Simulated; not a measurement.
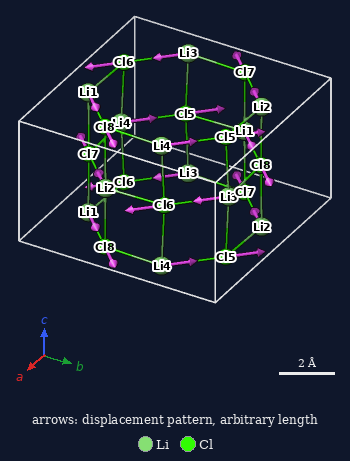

Phonons of solid LiCl (a generated structure), space group I4/mcm (No. 140), at the zone centre. The optical levels lie at 52, 114, 116, 150 (×5), 164 (×2), 171, 194, 201, 212, 234, 275 (×2), 300 (×2), 318, 367 cm⁻¹. One mode is drawn. The pink arrows give the relative displacements of the atoms. Style: ball-and-stick. Shown: the conventional cell (2 times the calculation's cell), from a free direction. Lengths and directions refer to the drawn axes.

All numbers below come from DFT PBE, scalar-relativistic, plane waves, PAW. Set-up: plane-wave cutoff 420 eV; k-point mesh 6 × 6 × 6; occupations fixed; no spin polarisation.

Frequencies are those without the non-analytic (LO–TO) term.

### Which of these frequencies is the drawn mode's?

The level at 194 cm⁻¹. This is the A₁g mode, optical level 7 of 14, counted from below (close levels taken together), Raman-active by symmetry. Atoms of one kind move against one another, with no net shift of any sublattice; it mainly bends the Cl–Li bonds; the kinetic energy is shared as Cl 87 %, Li 13 %.

Time and hardware: a run of the PBE phonon calculation behind this took 8.2 min of wall time on 4 threads of Intel Xeon Platinum 8259CL (Skylake/Cascade Lake), with a peak memory of 2.6 GiB. The host was shared, and the program was a development build.
